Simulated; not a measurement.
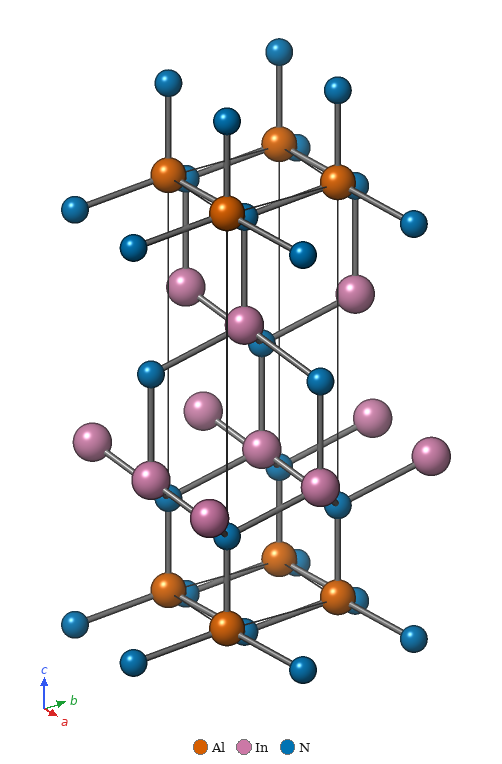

The crystal in a ball-and-stick representation, seen slightly off an axis. The frame is the conventional unit cell; atoms at its boundary are shown with their periodic copies. Outside the box, the atoms bonded to those within are drawn.

AlIn$_{2}$N$_{3}$, space group P3m1 (No. 156), a = 3.379 Å, b = 3.379 Å, c = 8.384 Å, α = 90.00°, β = 90.00°, γ = 120.00°. The model was built from a structure type filled with these elements by a generator (whether the compound takes this form wasn't checked). Earlier steps of the study, as a rule a relaxation of our own, may have changed the cell and positions, so they can lie some per cent off the listed ones. It was the input of a calculation with the program.

This one geometry was computed with an electronic-structure code (DFT, plane waves, PAW) at five levels of theory: PBE with spin-orbit coupling, PBE, PBE0, HSE06 and r2SCAN. It was relaxed beforehand with r2SCAN.

### Which level gives the highest pressure at this volume, and what does that say about its equilibrium volume?

Highest: PBE with spin-orbit coupling (4.0 GPa) and PBE (4.0 GPa), which points to the largest equilibrium volume. Lowest, with the smallest volume: PBE0 (-1.3 GPa) and HSE06 (-1.2 GPa). Levels within 0.5 GPa of each other can't be told apart.

### How does the band gap change with the level of theory?

PBE with spin-orbit coupling: a gap of 0.35 eV, direct; PBE: a gap of 0.36 eV, direct; r2SCAN: a gap of 0.68 eV, direct; HSE06: a gap of 1.36 eV, direct; PBE0: a gap of 2.02 eV, direct.

### Collect the results in a table.

| level | cutoff (eV) | k-mesh of the run's cell | gap (eV) | pressure (GPa) |
| --- | --- | --- | --- | --- |
| PBE with spin-orbit coupling | 420 | 12×12×4 | 0.35 | 4.0 |
| PBE | 420 | 12×12×4 | 0.36 | 4.0 |
| PBE0 | 420 | 6×6×2 | 2.02 | -1.3 |
| HSE06 | 420 | 6×6×2 | 1.36 | -1.2 |
| r2SCAN | 500 | 12×12×4 | 0.68 | 0.0 |

Gaps are taken on the k-mesh or band path of each run.

Timing: 5 timed runs behind this (inputs of 6 atoms) took 6 to 50 s of wall time each (median 35 s), on 4 threads of Arm Neoverse V1. Of these: PBE band structure, 6 s; r2SCAN single point, 12 s; PBE0 single point, 48 s; HSE06 single point, 50 s. Launch command: `dft run input.yaml --threads 4 --pin off --max-ram 6451MiB --backend cpu --events-out ev --progress --plain --runs-dir out`. This isn't a like-for-like benchmark. The hosts were shared, so the times are rough. The program was a development build.
